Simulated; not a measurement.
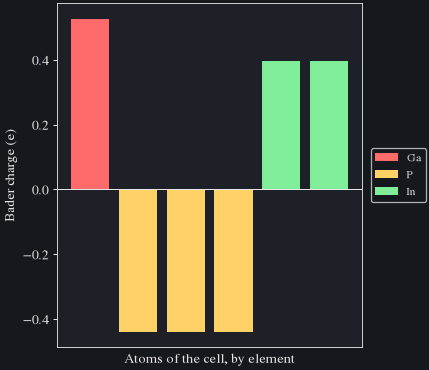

Bader charges of the atoms (positive: electrons lost).

The material is In₂GaP₃, space group R-3m, 6 atoms in the cell.

Method: DFT PBE, scalar-relativistic, plane waves, PAW, no spin polarisation, 12×12×12 k mesh, Gaussian smearing of 0.1 eV.

Which way does charge flow, and how much?

Answer. The Bader charges are Ga +0.53 e, In +0.40 e and P −0.44 e. Summed over the cell, In gives up most (0.8 e) and P takes most (1.3 e).

The structure is an invented one, so it need not be a known or stable phase.

Time and hardware: the PBE single point behind this (6 atoms in its input) took 3.5 min on one thread of Arm Neoverse V1, with a peak memory of 1.4 GiB. The host was shared, and the program was a development build.
